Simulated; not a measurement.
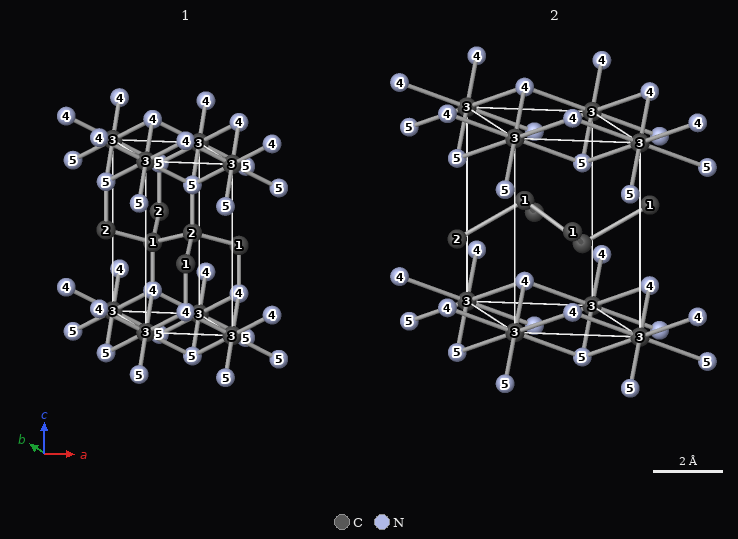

Two geometries of solid C₃N₂ (a generated structure, set up in P-3m1) (coarse preliminary run), drawn at one scale. One is the start of a relaxation, the other its converged end. A ball-and-stick model of the cell of the calculation, seen slightly off an axis.

These are results of an electronic-structure code, DFT PBE, scalar-relativistic, plane waves, PAW, not measurements. Settings: plane-wave cutoff 420 eV; k-point mesh 6 × 6 × 4; occupations gaussian; smearing width 0.1 eV; collinear spin; cell and atoms relaxed; force threshold 0.04 eV/Å; at most 70 steps.

**Which one is relaxed?**

Structure 1 is the relaxed one. The energy falls by 18.429 eV per cell of the calculation in 10 accepted moves (13 points after the start). Largest force component: 2.2 eV/Å at the start, 0.011 eV/Å at the end. The pressure goes from −30.42 to 0.05 GPa. The line search rejected the trial step at point 7 of the run, counted from 0. At 2 points the geometry stayed and the basis and grid were re-selected for the new cell (energy shift of 21.8 meV per cell of the calculation at most each time). The largest moves relative to the cell, 0.68 Å, are those of C1 and C2. C2 goes along +c. Largest moves by element: C 0.68 Å, N 0.02 Å. Cell: a = b 3.663 → 2.529 Å (−31.0 %), c 5.844 → 5.155 Å (−11.8 %). Volume −58.0 %. Among the contacts that change: C1–N4 2.428 → 1.448 Å, C1–C2 2.314 → 1.553 Å, C3–N4 2.324 → 1.697 Å. New near contacts form: C1–N4 (2.43 → 1.45 Å), C2–N5 (2.43 → 1.45 Å). The space group stays P-3m1 (No. 164). The program noted that the starting moments weren't kept.

The PBE cell relaxation behind this (5 atoms in its input) took 59 s (wall time) on one thread of Arm Neoverse V1, with a peak memory of 0.34 GiB. Launch command: `dft run input.yaml --threads 1 --pin off --max-ram 2560MiB --backend cpu --events-out ev --progress --plain --runs-dir out`. The host was shared, and the program was a development build.
